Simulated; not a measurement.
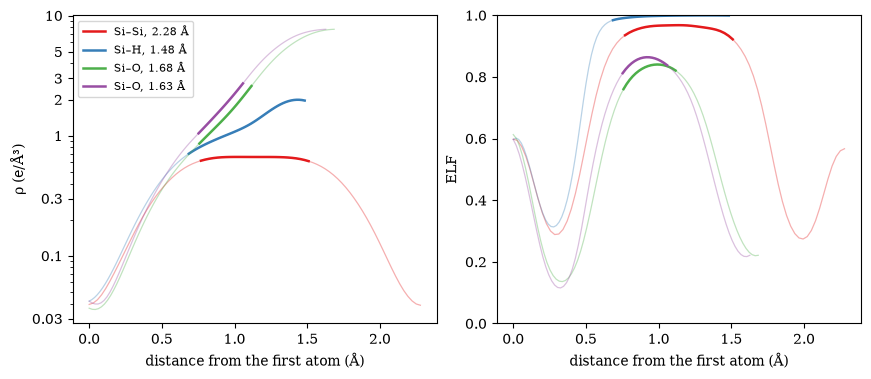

Si12H4O (slab). Valence charge density (pseudo) and ELF along straight lines between neighbouring atoms. Thin, pale parts lie inside the atomic spheres.

Relaxed with some atoms or directions held in place (force components of up to 0.3 eV/Å remain).

Method: DFT r2SCAN, scalar-relativistic, plane waves, PAW.

Core electrons are frozen (PAW), and the valence fields are smoothed inside the atomic spheres.

Question: What can be read from the curves?

Answer: Si–Si (2.28 Å): the density is about 0.67 e/Å³ at the midpoint; the ELF peaks at about 0.95 between the atoms, as expected for a covalent bond.
Si–H (1.48 Å): the density is about 0.78 e/Å³ at the midpoint; the ELF is about 1 at the midpoint; an ordinary covalent bond to hydrogen.
Si–O (1.68 Å): the density is about 1.1 e/Å³ at the midpoint; the ELF peaks at about 0.85 between the atoms; a shared but strongly polarised pair.
Si–O (1.63 Å): ρ at the midpoint is about 1.3 e/Å³; the ELF peaks at about 0.85 between the atoms, as expected for a polar covalent bond.

The r2SCAN relaxation behind this (34 atoms in its input) needed 1.8 min of wall time on 8 threads of AMD EPYC 9R45 (Zen 5), with a peak memory of 5.9 GiB. The command was `dft run input.yaml --threads 8 --pin off --max-ram 15360MiB --backend cpu --events-out ev --progress --plain --runs-dir out`. The host was shared with other jobs. The program was a development build.
